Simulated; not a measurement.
Te2Pt (slab)

```cif
data_structure
_symmetry_space_group_name_H-M 'P 1'
_symmetry_Int_Tables_number 1
_cell_length_a 4.1826
_cell_length_b 4.0341
_cell_length_c 30.5266
_cell_angle_alpha 90.000
_cell_angle_beta 90.000
_cell_angle_gamma 121.225
_cell_volume 440.46
loop_
_atom_site_label
_atom_site_type_symbol
_atom_site_fract_x
_atom_site_fract_y
_atom_site_fract_z
_atom_site_occupancy
Pt1 Pt 0.00000 0.00000 0.29482 1
Te1 Te 0.33760 0.67520 0.33905 1
Te2 Te 0.66240 0.32480 0.25060 1
```

Started from the 1T monolayer prototype, which need not be the ambient phase; changed on purpose from its base cell (uniaxial x strain +5.0%).

All numbers below come from an electronic-structure code, DFT, PBE, plane waves, PAW.

Core electrons are frozen (PAW), and the valence fields are smoothed inside the atomic spheres.

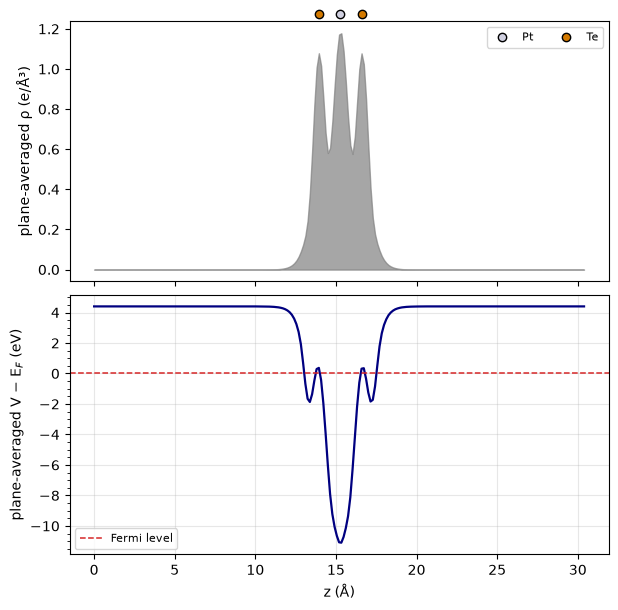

Figure 1. Plane average of the electrostatic potential (local pseudopotential plus Hartree) felt by an electron and of the valence pseudo-density across the slab. Circles mark the heights of the atoms.

How far above the Fermi level of the calculation is the vacuum level?

4.4 eV. The slab has a gap, so where the Fermi level lies in it, or at its edge, is a convention, and this isn't a work function in the metallic sense.

How thick is the slab, and how wide the vacuum?

The outermost nuclei are 2.7 Å apart, in 3 atomic planes; the rest of the cell's height, 27.8 Å, is vacuum.

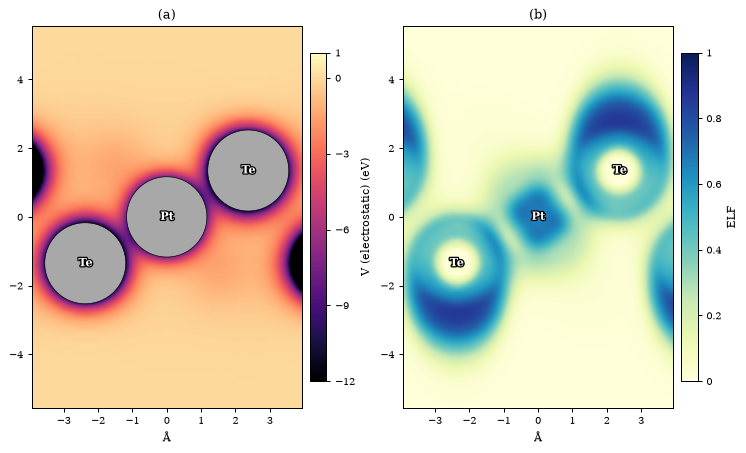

Figure 2. (a) electrostatic potential (local pseudopotential plus Hartree) felt by an electron; (b) electron localisation function on the (110) plane of the calculation cell, a cut from vacuum to vacuum. Grey discs cover the atomic cores in the potential map.

Interpret the plot.

The plane passes through Pt and Te nuclei. The features right at Pt lie inside the PAW spheres, where the map follows smoothed inner orbitals and isn't to be read closely. Outside the cores the potential energy rises away from the atoms and is highest in the vacuum; its zero is arbitrary.

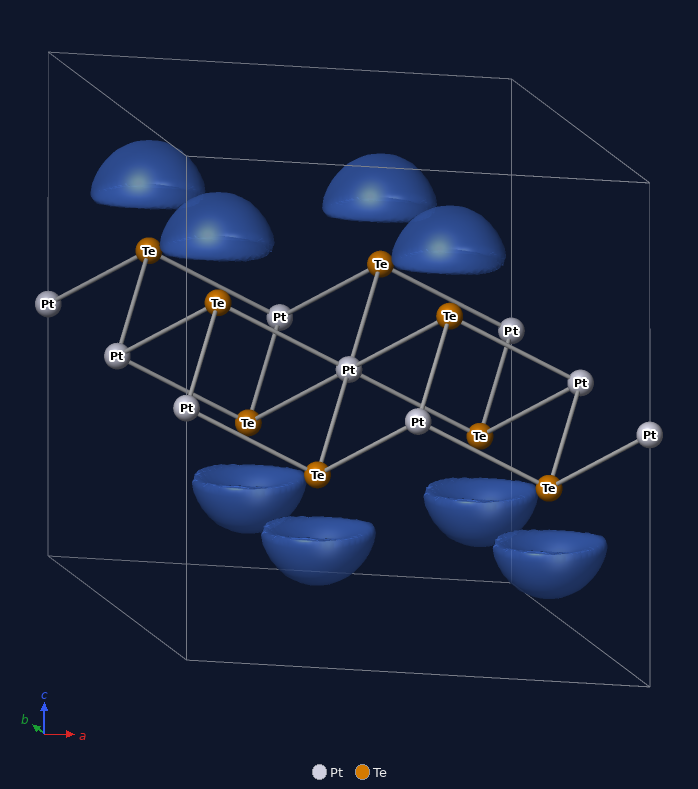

Figure 3. Isosurface of the electron localisation function at 0.75 (blue), seen slightly off an axis. Only the valence region is drawn (cores and ρ < 0.01 e/Å³ removed). Sticks mark near contacts.

Where are the electrons localised?

The ELF exceeds this value in two lobes on Te, pointing away from the bonds (lone pairs), counted in one cell of 3 atoms. Counts are for one cell; the picture repeats the cell along the surface.


Te–Pt (2.69 Å): the ELF is about 0.55 at the midpoint.

The PBE single point behind this (3 atoms in its input) needed 13 s of wall time on 4 threads of Arm Neoverse V1, with a peak memory of 0.98 GiB. The command was `dft run input.yaml --threads 4 --pin off --max-ram 5529MiB --backend cpu --events-out ev --progress --plain --runs-dir out`. The host was shared with other jobs. The program was a development build.
